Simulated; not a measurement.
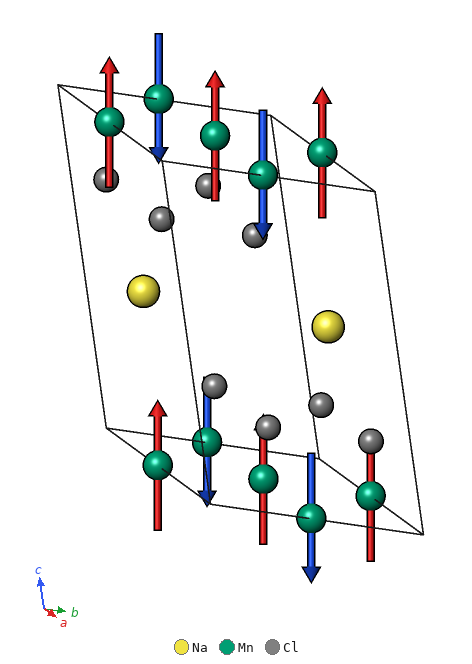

A spheres-only rendering, viewed slightly off an axis. Thin lines show the cell (the run's own, in a reduced setting), with boundary atoms drawn in all their periodic places. Arrows are the site magnetic moments above 0.25 μB (those induced on non-metal atoms are left out); longer means larger, and red and blue are up and down (without spin-orbit coupling the axis itself is arbitrary).

This is a metastable state, 1 meV/atom above the lowest found for Na₂Mn₃Cl₈. Level of theory and settings: DFT, PAW plane waves, PBE, plane-wave cutoff 420 eV, k-points about 0.35 Å⁻¹ apart, Fermi-Dirac smearing of 0.1 eV, collinear spins.

Classify the order and state the moments.

Ferrimagnetic (within this cell). Site moments: 2 Mn +4.3 μB and 1 Mn −4.3 μB. The net spin moment of the whole cell is 5.0 μB, including what lies between the atoms and on sites without an arrow.

Note that this is a known structure type with the cell strained and the atoms shaken on purpose, and that it hasn't been relaxed. It was run through an electronic-structure code as a DFT input.

At this level of theory the cell isn't at rest (force components up to 0.7 eV/Å), so its distances can differ from those at equilibrium, the more so the softer the solid, and its magnetic state may change on relaxation.

The run behind this (13 atoms in its input) took 93 s of wall time on 2 threads (processor not recorded). The program was a development build.
